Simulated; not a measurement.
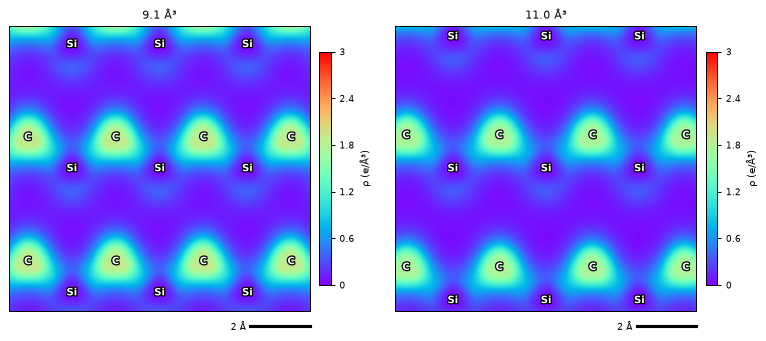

SiC. The valence charge density (pseudo) of cells scaled evenly to different volumes (given per atom above each panel), on the (11̄0) plane of each (indices in the axes of the cell below), at one length scale and on one colour scale.

Started from the zincblende prototype, which need not be the ambient phase.

The calculation used DFT, r2SCAN, plane waves, PAW.

The density is the valence pseudo-density of a PAW calculation; it isn't the true density close to the nuclei.

The largest cell:

```
CELL_PARAMETERS angstrom
0.00000 2.22161 2.22161
2.22161 0.00000 2.22161
2.22161 2.22161 0.00000
ATOMIC_POSITIONS crystal
Si 0.00000 0.00000 0.00000
C 0.25000 0.25000 0.25000
```

| volume (Å³/atom) | Si–C contact in the plane (Å) | ρ at its midpoint (e/Å³) | pressure (GPa) | gap on the mesh (eV) | 
| --- | --- | --- | --- | --- |
| 9.14 | 1.811 | 1.003 | 35.2 | 1.62 | 
| 10.33 | 1.886 | ? | ? | ? | 
| 10.96 | 1.924 | 0.853 | −12.0 | 1.75 | 

> What values belong in the row with question marks?

Over the known rows ln ρ falls by 1.43 per Å of Si–C distance (the line through the two), which gives 0.901 e/Å³ at 1.886 Å; the calculation gives 0.900 e/Å³. For the pressure, a straight line in volume between the neighbouring rows gives 4.3 GPa; the calculation gives 0.0, lower because pressure rises ever faster on compression. For the gap on the mesh, a straight line in volume between the neighbouring rows gives 1.71 eV; the calculation gives 1.71.

Time and hardware: 3 timed runs behind this (r2SCAN single point; inputs of 2 atoms) took 1.3 to 1.6 s of wall time each, on 2 threads of AMD EPYC 7R13 (Zen 3). Launch command: `dft run input.yaml --threads 2 --pin off --max-ram 20275MiB --backend cpu --events-out ev --progress --plain --runs-dir out`. The hosts were shared with other jobs. The program was a development build.
